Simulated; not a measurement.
## LuAu: band-structure calculation

- system: LuAu (Pm-3m, 2 atoms in the cell)
- method: DFT r2SCAN, scalar-relativistic, plane waves, PAW, no spin polarisation

Figures and captions count atoms from 1; the log counts them from 0 in places.

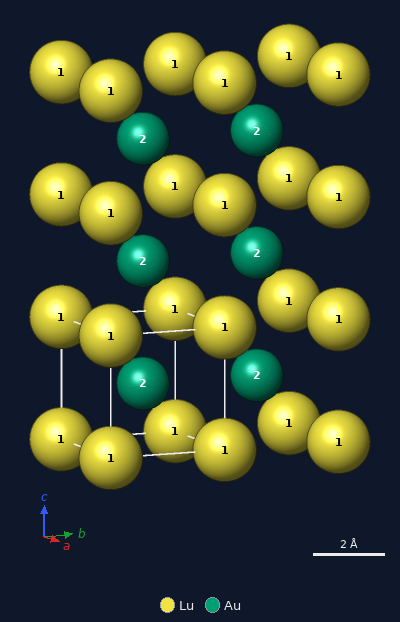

**Figure 1.** The input geometry (spheres-only view of the cell of the calculation, repeated 1 × 2 × 3, seen slightly off an axis; atoms are numbered from 1 in the order of the input).

### Input
```yaml
crystal:
  lattice:
    - [3.5053325704, 0.0, 0.0]
    - [0.0, 3.5053325704, 0.0]
    - [0.0, 0.0, 3.5053325704]
  atoms:
    - { symbol: Lu, position: [0.0, 0.0, 0.0] }
    - { symbol: Au, position: [0.5, 0.5, 0.5] }
basis:
  ecutwfc: 500
  ecutrho_ratio: 4
kpoints:
  mp_grid: { grid: [10, 10, 10] }
  band_path:
    path:
      - [[0.0, 0.0, 0.0], [0.0, 0.5, 0.0], [0.5, 0.5, 0.0], [0.0, 0.0, 0.0], [0.5, 0.5, 0.5], [0.0, 0.5, 0.0]]
      - [[0.5, 0.5, 0.5], [0.5, 0.5, 0.0]]
    npoints: 14
hamiltonian:
  xc: r2scan
scf:
  occupations: { method: gaussian, width: 0.05 }
  n_extra_bands: 15
output:
  forces: true
  stress: true
  eigenvalues: true
  populations: true
  hubbard: { sites: [{ species: Lu, l: f }] }
  dos: { projected: true, de: 0.02, nscf_kmesh: { grid: [15, 15, 15] } }
  bader: true
  write_density: true
  write_potential: true
  elf: true
  volumetric_format: npy
```

Run as:
```bash
dft run input.yaml --threads 2 --pin off --max-ram 2662MiB --backend cpu --events-out ev --progress --plain --runs-dir out
```

### The program's output
```
Lu: projections on atomic orbitals take those of the free atom [Kr 4d10] 4f14 5s2 5p6 5d1 6s2, of charge +0.00 (hamiltonian.pseudopotentials.projection_atoms); the dataset's partial waves leave at most 5.1e-5 of an orbital's norm unspanned inside its sphere
scf.n_extra_bands = 15 over 22 filled bands (N_el = 44.0): the run solves 37 bands
Engine: dft, aarch64-unknown-linux-gnu
Pseudopotentials: kind: paw
Pseudopotential: Lu, paw, valence charge 25, recommended cutoff 500 eV (meta_gga), Lu.paw
Pseudopotential: Au, paw, valence charge 19, recommended cutoff 500 eV (meta_gga), Au.paw
Functional definition: r2SCAN
  parameter k0 = 0.174
  parameter k1 = 0.065
  parameter a1 = 4.9479
  exchange = r2scan_x(k0 = k0, k1 = k1, a1 = a1)
  correlation = r2scan_c
Crystal: 2 atoms, lattice volume = 43.071 Å³
Basis set: ecut = 500 eV, 1045 PW (Γ), exchange–correlation on 108×108×108 points (64 copies of the dense FFT grid, shifted against one another)
Bands: 37, of which v1, the nominal top of the filled ones, is band 22 counted from 1 (21 counted from 0)
Symmetry: 48 space group operations
Space group: Pm-3m (ITA 221), of the structure as read, at distance tolerance 3.5e-5 Å
k-points: 56 of 1000
Non-local potential: Lu, projectors of the file, l = 0: 3, l = 1: 2, l = 2: 2, l = 3: 3
Non-local potential: Au, projectors of the file, l = 0: 3, l = 1: 2, l = 2: 2, l = 3: 1
PAW form: soft (Blöchl's): semilocal exchange-correlation on the pseudo side does not see the compensation charge
PAW frozen core: Lu, regenerated for the run's functional (the file was generated under x = pbe(κ = 0.804, μ = 0.2195149727645171), c = pbe(β = 0.06672455060314922))
PAW frozen core: Au, regenerated for the run's functional (the file was generated under x = pbe(κ = 0.804, μ = 0.2195149727645171), c = pbe(β = 0.06672455060314922))
PAW one-centre angular grid: Lu, 974 points (default); XC on 160 Gauss nodes
PAW one-centre angular grid: Au, 590 points (default); XC on 160 Gauss nodes
Initial density: superposition of atomic densities (neutral atoms: chi_scale 0, normalization atom), corrected by the library's trained network
Initial wavefunctions: pseudopotential atomic-orbital guess
Functional: x = r2scan, c = r2scan; τ floored in thin density (d = 2e-4 eV/Å³)
SCF iter   1: F=—  HF=-27909.068058 eV  |F-HF|=—  |Δ(HF+E_count)|=         —  Δρ=1.05e-2  dr2=5.39e-2  dr2_τ=2.82e-2  ethr=1.77e-3  ⟨swp⟩=6.2  Hψ=10065  notcnv=0  defer=236
preconditioner: auto → Kerker (q_TF=auto, 2.738 Å⁻¹)  [metal: Δε(μ)=0.025 eV  Ē_g=20.569 eV  σ=0.050 eV  W_gap=0.27  n_scr=18 (ndim 8)  ℏωp=33.0 eV  f_vac=0.000  D(μ)=1.06/eV (n_scr^D=6)]
SCF iter   2: F=—  HF=-27909.068929 eV  |F-HF|=—  |Δ(HF+E_count)|=   8.71e-4  Δρ=5.98e-3  dr2=1.97e-2  dr2_τ=2.98e-3  ethr=1.23e-4  ⟨swp⟩=3.0  Hψ=4477  notcnv=0  defer=476
SCF iter   3: F=—  HF=-27909.063450 eV  |F-HF|=—  |Δ(HF+E_count)|=   5.48e-3  Δρ=3.63e-3  dr2=8.21e-3  dr2_τ=4.23e-4  ethr=4.49e-5  ⟨swp⟩=2.6  Hψ=2991  notcnv=0  defer=476
SCF iter   4: F=—  HF=-27909.063057 eV  |F-HF|=—  |Δ(HF+E_count)|=   3.94e-4  Δρ=1.48e-3  dr2=1.66e-3  dr2_τ=6.37e-5  ethr=1.87e-5  ⟨swp⟩=2.0  Hψ=3452  notcnv=0  defer=476
SCF iter   5: F=—  HF=-27909.063010 eV  |F-HF|=—  |Δ(HF+E_count)|=   4.67e-5  Δρ=4.54e-4  dr2=1.51e-4  dr2_τ=4.63e-6  ethr=3.77e-6  ⟨swp⟩=2.3  Hψ=2566  notcnv=0  defer=476
SCF iter   6: F=—  HF=-27909.063022 eV  |F-HF|=—  |Δ(HF+E_count)|=   1.19e-5  Δρ=1.36e-4  dr2=4.03e-6  dr2_τ=3.13e-7  ethr=3.43e-7  ⟨swp⟩=2.0  Hψ=2582  notcnv=0  defer=476
SCF iter   7: F=—  HF=-27909.063025 eV  |F-HF|=—  |Δ(HF+E_count)|=   2.65e-6  Δρ=2.29e-5  dr2=1.36e-7  dr2_τ=3.30e-8  ethr=9.15e-9  ⟨swp⟩=2.1  Hψ=2812  notcnv=0  defer=476
SCF iter   8: F=—  HF=-27909.063025 eV  |F-HF|=—  |Δ(HF+E_count)|=   3.93e-7  Δρ=1.35e-5  dr2=4.29e-8  dr2_τ=3.89e-9  ethr=2.27e-10  ⟨swp⟩=16.2  Hψ=20738  notcnv=0
SCF iter   9: F=-27909.063025 eV  HF=-27909.063025 eV  |F-HF|=8.62e-10  |Δ(HF+E_count)|=   6.12e-8  Δρ=4.13e-6  dr2=5.74e-9  dr2_τ=3.54e-10  ethr=9.75e-11  ⟨swp⟩=9.2  Hψ=11373  notcnv=0
SCF 1 converged in 9 iterations: F = -27909.063025 eV  dr2 = 5.74e-9
  greatest PAW one-centre occupation: 1.003 electrons in one spin orbital (limit 2), on the Au atom at site 1 (counted from 0), in its partial waves of l = 0
```

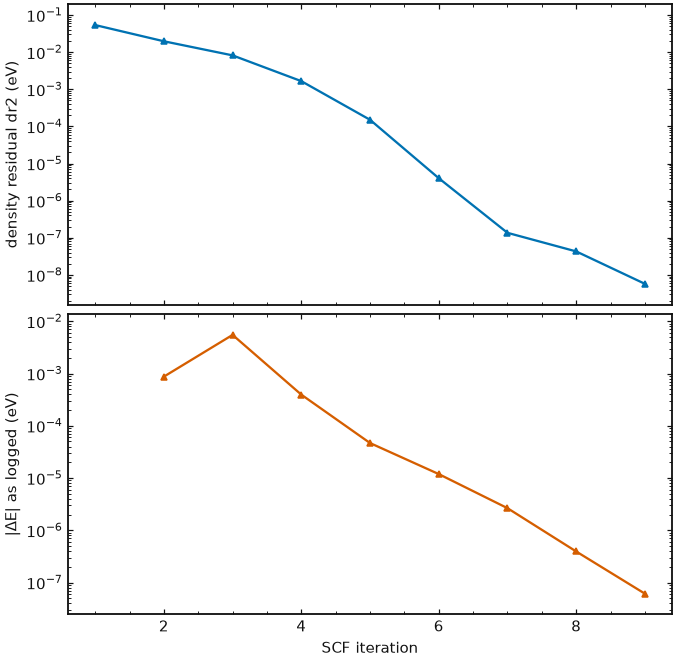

**Figure 2.** Convergence of the self-consistent field: density residual dr2 and size of the energy change against the SCF iteration. The residual falls at every step.

```
NSCF: frozen V_eff on 86 k-points
NSCF: frozen V_eff on 120 k-points
SCF converged after 9 iterations
Free energy (F): -27909.063025 eV
Harris-Foulkes:  -27909.063025 eV  (|F-HF|=8.62e-10)
Internal energy: -27909.061685 eV  (E = F + TS)
E sigma→0 (E₀):  -27909.062355 eV
Entropy (-TS):   -0.001341 eV (-0.670 meV/atom)
Fermi energy:    17.881288 eV
--- Per-component energies (eV) ---
  E_band       = -213.037229
  E_kinetic    = 1023.646353
  E_local      = -8130.464572  (includes V_loc(G=0)·N_el)
  E_nonlocal   = 641.807064
  E_hartree    = 3413.201158
  E_xc         = -434.167592
  E_vxc        = -602.165068  (∫ρ·V_xc dr)
  E_paw        = -17112.681088  (= ΣΔE_a)
  E_vpaw       = -9.987792  (= ΣTr[D̂ρ^β])
  E_aug_tail   = 0.000777  (compensation charges beyond the density's cutoff)
  E_vtau       = 37.721492  (kinetic-family band-sum trace: ∫τ·v_τ [+ j·A + Jᵃ·Aᵃ] dr)
  E_ewald      = -7310.904983
  E_core_change = 0.501199  (= ΣΔE_core)
  E_smearing   = -0.001341  (= −TS)
  E_closure    = -0.000000  (closes the sum)
  Σ components = -27909.063025   (vs F -27909.063025, Δ=0.00e0)
--- Forces (eV/Å), atoms counted from 1 ---
  atom   1  Lu    -0.00000000     0.00000000     0.00000000
  atom   2  Au    -0.00000000    -0.00000000    -0.00000000
  max |Σ_I F_I| component: 1.62e-29 eV/Å
--- Stress (GPa, compression-positive) ---
        0.000264       0.000000       0.000000
        0.000000       0.000264       0.000000
        0.000000       0.000000       0.000264
  P = ⅓ Tr σ = 0.0003 GPa (0.003 kbar)
--- Band table (eV; the first three rows and the last of 56) ---
  k-point 0: bands = ["-90.5640", "-41.3644", "-41.3644", "-41.3644", "-40.4511", "-10.3826", "-10.3826", "-10.3826", "9.1705", "11.7504", "11.7504", "12.4264", "12.4264", "12.4264", "12.4366", "12.4366", "12.4366", "12.4602", "13.1458", "13.1458", "13.1458", "19.4146", "19.4146", "23.4165", "23.4165", "23.4165", "23.9550", "23.9550", "23.9550", "28.5175", "32.4098", "32.4098", "32.4098", "34.3961", "34.3961", "40.5486", "41.2547"]
  k-point 1: bands = ["-90.5640", "-41.3660", "-41.3644", "-41.3644", "-40.4498", "-10.4067", "-10.3811", "-10.3811", "9.3491", "11.7696", "11.8374", "12.4174", "12.4174", "12.4331", "12.4344", "12.4344", "12.4399", "12.4485", "13.1379", "13.1379", "13.1836", "19.3206", "19.3477", "22.3563", "22.3563", "23.2654", "23.3565", "25.1876", "25.1876", "29.3395", "31.9216", "32.7224", "32.7224", "34.4522", "35.0406", "39.1503", "40.6448"]
  k-point 2: bands = ["-90.5640", "-41.3700", "-41.3642", "-41.3642", "-40.4463", "-10.4690", "-10.3771", "-10.3771", "9.8626", "11.8155", "12.0771", "12.3795", "12.3795", "12.3947", "12.4268", "12.4419", "12.4419", "12.5152", "13.1202", "13.1202", "13.2757", "18.7943", "19.0713", "21.2849", "21.2849", "22.5387", "23.2010", "26.7875", "26.7875", "30.4641", "31.2032", "33.5764", "33.5764", "34.7491", "36.1186", "36.6398", "39.2635"]
  k-point 55: bands = ["-90.5636", "-41.3737", "-41.3737", "-41.3737", "-40.4265", "-10.5666", "-10.5666", "-10.5666", "12.3469", "12.3469", "12.3469", "12.3705", "12.4275", "12.4275", "12.4275", "12.4617", "12.4617", "12.4617", "13.9564", "13.9564", "16.1614", "16.1614", "16.1614", "18.3361", "24.5347", "24.5347", "25.3041", "25.3041", "25.3041", "25.9195", "29.6066", "29.6066", "29.6066", "41.1628", "41.1628", "41.1628", "42.1962"]
--- Löwdin populations: 2 sites ---
  site symbol       q [e]
     0     Lu     25.0989
     1     Au     18.6124
  spilling = 0.006561 (of n_electrons = 44.000000)
--- Bader charges: 2 sites ---
  site symbol  charge [e]  shift [e]
     0     Lu      1.6860     0.0000
     1     Au     -1.6860     0.0000
  estimated error of the sums over rays = 2.0e-4 e
--- Occupation matrices: 1 shell (Löwdin-built; ε = 2.00e-2, provisional) ---
  Lu0 f_4F: site group Oh (m-3m)
  Lu0 f_4F -      Tr n = 6.9972  λ = 0.999 0.999 0.999 0.999 1.000 1.000 1.000  [7× z3 0.14 (T1u 0.43) T1u(0.43)]
  Tr n, λ and their labels are of the run-group-symmetrised matrices; stabiliser: 96 of 96 elements of G0×{1,Θ} (closed), max defect 5.4e-15 at τ = 4.2e-3
```

### File bader_charges.tsv
```
# site	symbol	x_ang	y_ang	z_ang	partial_charge_e	electrons	volume_ang3	relative_density_drop	shared_charge_e	partial_wave_shift_e
# quadrature_error_electrons = 2.0e-4
0	Lu	0.0000	0.0000	0.0000	1.68602	69.31398	14.82	-	1.68602	0.00000
1	Au	1.7527	1.7527	1.7527	-1.68602	80.68602	28.26	-	-1.68602	0.00000
```

### File populations.tsv
```
# site	symbol	l	j	q
# orbitals = lowdin
# n_electrons = 44.000000
# spilling = 0.006561
# projection_atom_Lu: [Kr 4d10] 4f14 5s2 5p6 5d1 6s2
0	Lu	0_5S	-	1.984039
0	Lu	0_6S	-	0.836464
0	Lu	1_5P	-	5.987480
0	Lu	2_5D	-	2.296618
0	Lu	3_4F	-	13.994314
1	Au	0_5S	-	1.972072
1	Au	0_6S	-	1.096421
1	Au	1_5P	-	5.984386
1	Au	2_5D	-	9.559522
```

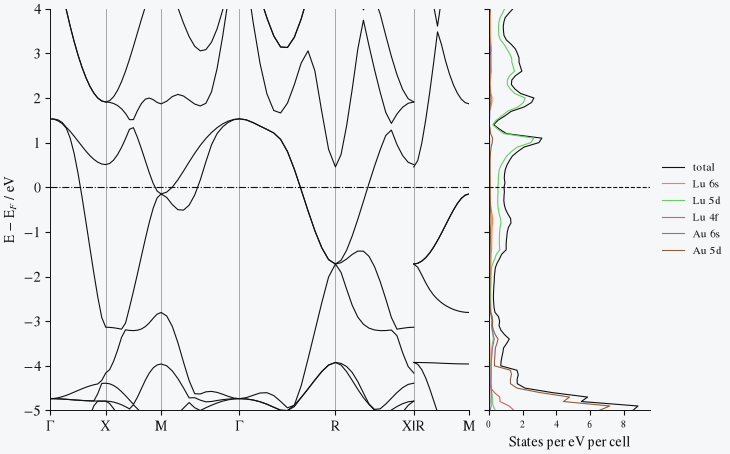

**Figure 3.** Band structure along Γ–X–M–Γ–R–X|R–M and density of states (projected on Löwdin-orthogonalised atomic shells), with energies from the Fermi level. Bands cross the Fermi level: a metal at this level of theory.

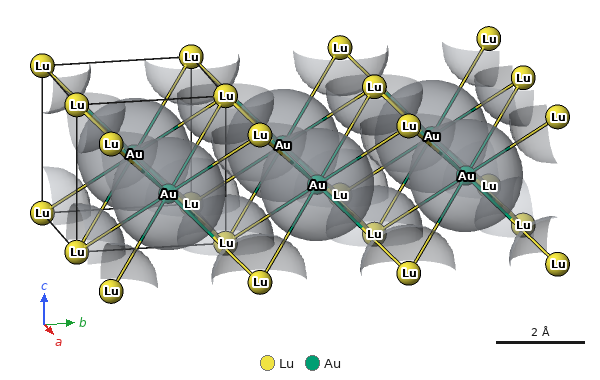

**Figure 4.** Isosurface of the valence pseudo-density at 0.3 e/Å³ (grey), seen slightly off an axis. Sticks mark near contacts. The outline is the cell set on symmetry axes. At this value the density breaks into separate islands; it holds about 90 % of the electrons treated as valence (semicore included). It is pinched off along the Lu–Au (3.04 Å) contacts. On the grid the lowest density along these lines, outside the cores, is 0.2 e/Å³ (Lu–Au, 3.04 Å). The fields are those of the smooth PAW valence density.

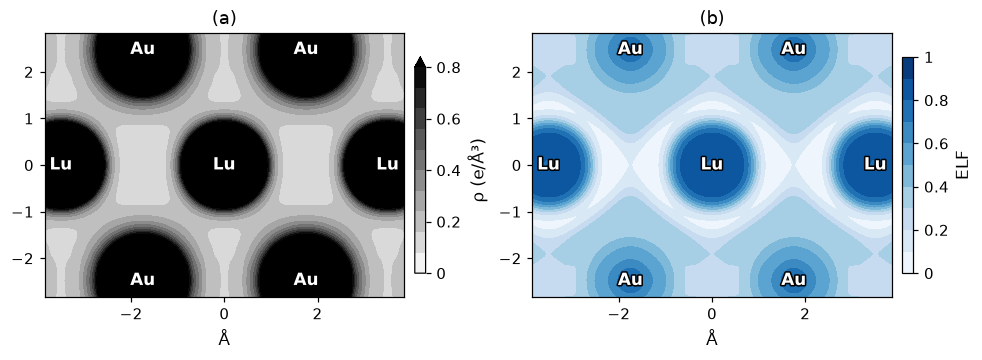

**Figure 5.** (a) valence charge density (pseudo); (b) electron localisation function on the (11̄0) plane of the conventional cell. Lu–Au (3.04 Å): ρ at the midpoint is about 0.22 e/Å³; the ELF is about 0.25 at the midpoint (ionic bonding with no shared pair). Away from the nuclei the density in this plane falls to 0.09 e/Å³ at its lowest. The strong features right at Lu and Au lie inside the PAW spheres (semicore, d or f shells) and say nothing about bonding.

### Results in brief

```json
{"quantity": "outcome", "value": "converged"}
{"quantity": "space group (tolerance 0.01 Å)", "value": "Pm-3m (221)"}
{"quantity": "electrons treated", "value": "44"}
{"quantity": "free energy", "value": "−27909.0630 eV"}
{"quantity": "Fermi energy", "value": "17.881 eV"}
{"quantity": "gap on the k-point mesh", "value": "none (metallic)"}
{"quantity": "pressure", "value": "0.00 GPa"}
{"quantity": "largest force (length of the vector)", "value": "under 0.001 eV/Å"}
{"quantity": "hardware", "value": "2 threads of Arm Neoverse V2, 24 GiB of memory available, shared host"}
{"quantity": "wall time", "value": "18 s (CPU time 35 s)"}
{"quantity": "peak memory", "value": "0.48 GiB"}
```

### Notes

Spin–orbit coupling is left out, which matters for Au.
